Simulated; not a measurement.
## What a change does: single-point calculation on Ti2Ni

System: Ti2Ni (3 atoms in the cell).
Method of run A: DFT, PBE, plane waves, PAW, no spin polarisation.

The structure is a generated one, with these elements put on the sites of a known structure type; it need not be a known phase. Text and figures count atoms from 1; the logs count them from 0 in places.

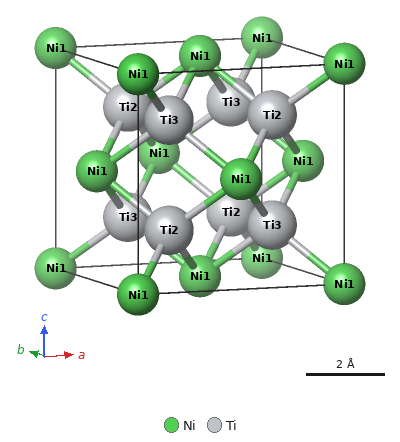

Fig. 1: The input geometry (ball-and-stick view of the cell 4 times as large as that of the calculation, set on its symmetry axes, seen slightly off an axis; atoms are numbered from 1 in the order of the input).

## The input, run A
```yaml
crystal:
  lattice:
    - [0.0, 2.859307, 2.859307]
    - [2.859307, 0.0, 2.859307]
    - [2.859307, 2.859307, 0.0]
  atoms:
    - { symbol: Ni, position: [0.0, 0.0, 0.0] }
    - { symbol: Ti, position: [0.25, 0.25, 0.25] }
    - { symbol: Ti, position: [0.75, 0.75, 0.75] }
  symmetry: { tolerance: 0.0003 }
kpoints:
  mp_grid: { grid: [5, 5, 5], shift: [0, 0, 0] }
magnetization:
  spin_polarized: false
scf:
  occupations: { method: tetrahedron }
hamiltonian:
  pseudopotentials: { kind: paw }
  xc: pbe
basis:
  ecutwfc: 420
output:
  forces: true
  stress: true
  eigenvalues: true
```

Launched with:
```bash
dft run input.yaml --threads 1 --pin off --max-ram 2560MiB --backend cpu --events-out ev --progress --plain --runs-dir out
```

Hardware: 1 thread of Intel Xeon @ 2.50GHz (Skylake/Cascade Lake), 64 GiB of memory available, shared host.

## Output, shortened to warnings, some set-up lines, iterations and results (run A)
```
Warning: output.forces, output.stress, relax.cell or npt_langevin: where a Kohn–Sham band that disperses or a degenerate level is filled in part under the method tetrahedron, the forces or the stress that this run publishes need not agree with its energy (scf.occupations.method in the input reference, under Limitations); prefer a smearing scheme for the forces or the stress
Basis set: ecut = 420 eV, 941 PW (Γ), exchange–correlation on 60×60×60 points (8 copies of the dense FFT grid, shifted against one another)
Symmetry: 48 space group operations
k-points: 10 of 125
Initial density: superposition of atomic densities (neutral atoms: chi_scale 0, normalization atom), corrected by the library's trained network
[...]
SCF iter   1: F=—  HF=-10838.862230 eV  |F-HF|=—  |Δ(HF+E_count)|=         —  Δρ=1.86e-2  dr2=1.24e-1  ethr=1.77e-3  ⟨swp⟩=3.9  Hψ=888  notcnv=0
SCF iter   2: F=—  HF=-10838.895755 eV  |F-HF|=—  |Δ(HF+E_count)|=   3.35e-2  Δρ=4.23e-2  dr2=6.22e-1  ethr=2.96e-4  ⟨swp⟩=2.1  Hψ=484  notcnv=0  defer=1  recentre
SCF iter   3: F=—  HF=-10838.852947 eV  |F-HF|=—  |Δ(HF+E_count)|=   4.28e-2  Δρ=5.46e-3  dr2=1.07e-2  ethr=2.96e-4  ⟨swp⟩=2.5  Hψ=397  notcnv=0  defer=1
SCF iter   4: F=—  HF=-10838.851450 eV  |F-HF|=—  |Δ(HF+E_count)|=   1.50e-3  Δρ=8.70e-4  dr2=2.33e-4  ethr=2.54e-5  ⟨swp⟩=2.0  Hψ=377  notcnv=0  defer=1
SCF iter   5: F=—  HF=-10838.851404 eV  |F-HF|=—  |Δ(HF+E_count)|=   4.64e-5  Δρ=1.20e-3  dr2=5.37e-4  ethr=5.55e-7  ⟨swp⟩=2.0  Hψ=394  notcnv=0  defer=1
SCF iter   6: F=—  HF=-10838.851470 eV  |F-HF|=—  |Δ(HF+E_count)|=   6.59e-5  Δρ=3.63e-4  dr2=4.06e-5  ethr=5.55e-7  ⟨swp⟩=2.0  Hψ=343  notcnv=0  defer=1
SCF iter   7: F=—  HF=-10838.851530 eV  |F-HF|=—  |Δ(HF+E_count)|=   6.08e-5  Δρ=2.82e-4  dr2=2.87e-5  ethr=9.67e-8  ⟨swp⟩=2.0  Hψ=389  notcnv=0  defer=1
SCF iter   8: F=—  HF=-10838.851513 eV  |F-HF|=—  |Δ(HF+E_count)|=   1.74e-5  Δρ=7.69e-5  dr2=2.22e-6  ethr=6.83e-8  ⟨swp⟩=1.9  Hψ=285  notcnv=0  defer=1
SCF iter   9: F=-10838.851506 eV  HF=-10838.851506 eV  |F-HF|=1.29e-8  |Δ(HF+E_count)|=   6.70e-6  Δρ=1.07e-5  dr2=6.52e-8  ethr=2.38e-10  ⟨swp⟩=3.3  Hψ=1033  notcnv=0
SCF 1 converged in 9 iterations: F = -10838.851506 eV  dr2 = 6.52e-8
SCF converged after 9 iterations
Stability not checked: this state was not tested for a lower state beside it, because cold or Methfessel-Paxton smearing, or corrected tetrahedra, fill the levels in a way that the test cannot read (fill_not_monotonic; see scf.lower_state_search)
Free energy (F): -10838.851506 eV
Harris-Foulkes:  -10838.851506 eV  (|F-HF|=1.29e-8)
Internal energy: -10838.850291 eV  (E = F + TS)
E sigma→0 (E₀):  -10838.851506 eV
Entropy (-TS):   -0.001215 eV (-0.405 meV/atom)
Fermi energy:    14.194502 eV
--- Per-component energies (eV) ---
  E_band       = -671.906925
  E_kinetic    = 831.885647
  E_local      = -6092.381150  (includes V_loc(G=0)·N_el)
  E_nonlocal   = 644.443719
  E_hartree    = 2579.228332
  E_xc         = -281.914102
  E_vxc        = -356.154491  (∫ρ·V_xc dr)
  E_paw        = -3719.926931  (= ΣΔE_a)
  E_vpaw       = -858.151864  (= ΣTr[D̂ρ^β])
  E_aug_tail   = 0.000709  (compensation charges beyond the density's cutoff)
  E_ewald      = -4800.186514
  E_smearing   = -0.001215  (= −TS)
  E_closure    = -0.000000  (closes the sum)
  Σ components = -10838.851506   (vs F -10838.851506, Δ=0.00e0)
--- Forces (eV/Å), atoms counted from 1 ---
  atom   1  Ni     0.00000000    -0.00000000    -0.00000000
  atom   2  Ti     0.00000000     0.00000000    -0.00000000
  atom   3  Ti     0.00000000    -0.00000000    -0.00000000
  max |Σ_I F_I| component: 2.78e-17 eV/Å
--- Stress (GPa, compression-positive) ---
        9.355372       0.000000       0.000000
        0.000000       9.355372      -0.000000
        0.000000       0.000000       9.355372
  P = ⅓ Tr σ = 9.3554 GPa (93.554 kbar)
```

The input of run B differs as follows (lines with − go, lines with + come):
```diff
-  occupations: { method: tetrahedron }
+  occupations: { method: fermi_dirac, width: 0.0302 }
+  dispersion: d4
```

Predict how the results change.

The total energies belong to different models, so their difference says nothing on which is more stable or more accurate. The pressure goes from 9.36 to 6.80 GPa. The SCF takes 6 iterations against 9.

## Output, shortened to warnings, some set-up lines, iterations and results (run B)
```
Basis set: ecut = 420 eV, 941 PW (Γ), exchange–correlation on 60×60×60 points (8 copies of the dense FFT grid, shifted against one another)
Symmetry: 48 space group operations
k-points: 10 of 125
Initial density: superposition of atomic densities (neutral atoms: chi_scale 0, normalization atom), corrected by the library's trained network
[...]
SCF iter   1: F=—  HF=-10839.637856 eV  |F-HF|=—  |Δ(HF+E_count)|=         —  Δρ=1.91e-2  dr2=1.30e-1  ethr=1.77e-3  ⟨swp⟩=3.8  Hψ=885  notcnv=0
SCF iter   2: F=—  HF=-10839.629304 eV  |F-HF|=—  |Δ(HF+E_count)|=   8.55e-3  Δρ=3.17e-3  dr2=4.77e-3  ethr=3.10e-4  ⟨swp⟩=2.0  Hψ=381  notcnv=0
SCF iter   3: F=—  HF=-10839.628776 eV  |F-HF|=—  |Δ(HF+E_count)|=   5.28e-4  Δρ=1.62e-3  dr2=9.18e-4  ethr=1.14e-5  ⟨swp⟩=2.2  Hψ=418  notcnv=0
SCF iter   4: F=—  HF=-10839.628736 eV  |F-HF|=—  |Δ(HF+E_count)|=   4.00e-5  Δρ=1.52e-4  dr2=3.29e-6  ethr=2.19e-6  ⟨swp⟩=1.6  Hψ=272  notcnv=0
SCF iter   5: F=—  HF=-10839.628744 eV  |F-HF|=—  |Δ(HF+E_count)|=   8.16e-6  Δρ=3.73e-5  dr2=6.04e-7  ethr=7.84e-9  ⟨swp⟩=2.0  Hψ=420  notcnv=0
SCF iter   6: F=-10839.628744 eV  HF=-10839.628744 eV  |F-HF|=2.05e-9  |Δ(HF+E_count)|=   3.99e-8  Δρ=2.63e-6  dr2=2.25e-9  ethr=2.38e-10  ⟨swp⟩=3.0  Hψ=985  notcnv=0
SCF 1 converged in 6 iterations: F = -10839.628744 eV  dr2 = 2.25e-9
SCF converged after 6 iterations
Free energy (F): -10839.628744 eV
Harris-Foulkes:  -10839.628744 eV  (|F-HF|=2.05e-9)
Internal energy: -10839.617002 eV  (E = F + TS)
E sigma→0 (E₀):  -10839.622873 eV
Entropy (-TS):   -0.011742 eV (-3.914 meV/atom)
Fermi energy:    14.137167 eV
--- Per-component energies (eV) ---
  E_band       = -671.714944
  E_kinetic    = 831.933343
  E_local      = -6092.570443  (includes V_loc(G=0)·N_el)
  E_nonlocal   = 644.418679
  E_hartree    = 2579.391710
  E_xc         = -281.928495
  E_vxc        = -356.173548  (∫ρ·V_xc dr)
  E_paw        = -3719.902271  (= ΣΔE_a)
  E_vpaw       = -858.104607  (= ΣTr[D̂ρ^β])
  E_aug_tail   = 0.000709  (compensation charges beyond the density's cutoff)
  E_ewald      = -4800.186514
  E_disp       = -0.773720  (pairwise vdW)
  E_smearing   = -0.011742  (= −TS)
  E_closure    = -0.000000  (closes the sum)
  Σ components = -10839.628744   (vs F -10839.628744, Δ=0.00e0)
--- Forces (eV/Å), atoms counted from 1 ---
  atom   1  Ni     0.00000000    -0.00000000     0.00000000
  atom   2  Ti    -0.00000000    -0.00000000     0.00000000
  atom   3  Ti     0.00000000    -0.00000000     0.00000000
  max |Σ_I F_I| component: 1.39e-17 eV/Å
--- Stress (GPa, compression-positive) ---
        6.800934      -0.000000       0.000000
        0.000000       6.800934       0.000000
        0.000000      -0.000000       6.800934
  P = ⅓ Tr σ = 6.8009 GPa (68.009 kbar)
```

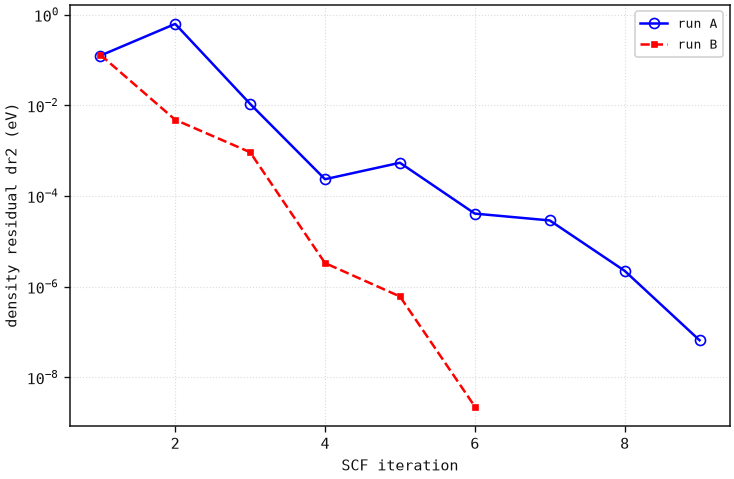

Fig. 2: Convergence of the two runs: density residual dr2 against the SCF iteration. Run A takes 9 iterations in all, and run B takes 6.

## The two runs side by side

| quantity | run A | run B |
| --- | --- | --- |
| outcome | converged | converged |
| free energy per atom (eV) | −3612.9505 | −3613.2096 |
| energy per atom, smearing taken to zero (eV) | −3612.9505 | −3613.2076 |
| pressure (GPa) | 9.36 | 6.80 |
| largest force (eV/Å) | 0.000 | 0.000 |
| SCF iterations | 9 | 6 |
| irreducible k-points | 10 | 10 |
| plane waves at Γ | 941 | 941 |
| wall time (shared host) | 1.4 s | 1.4 s |

For both runs: The run has no spin polarisation, so a magnetic state may lie lower. For run A: Warnings: forces and stress from tetrahedron occupations may miss the slope of the energy. The cell is under a pressure of 9.4 GPa at this level, so it is not at its volume of zero pressure. For run B: The cell is under a pressure of 6.8 GPa at this level, so it is not at its volume of zero pressure.
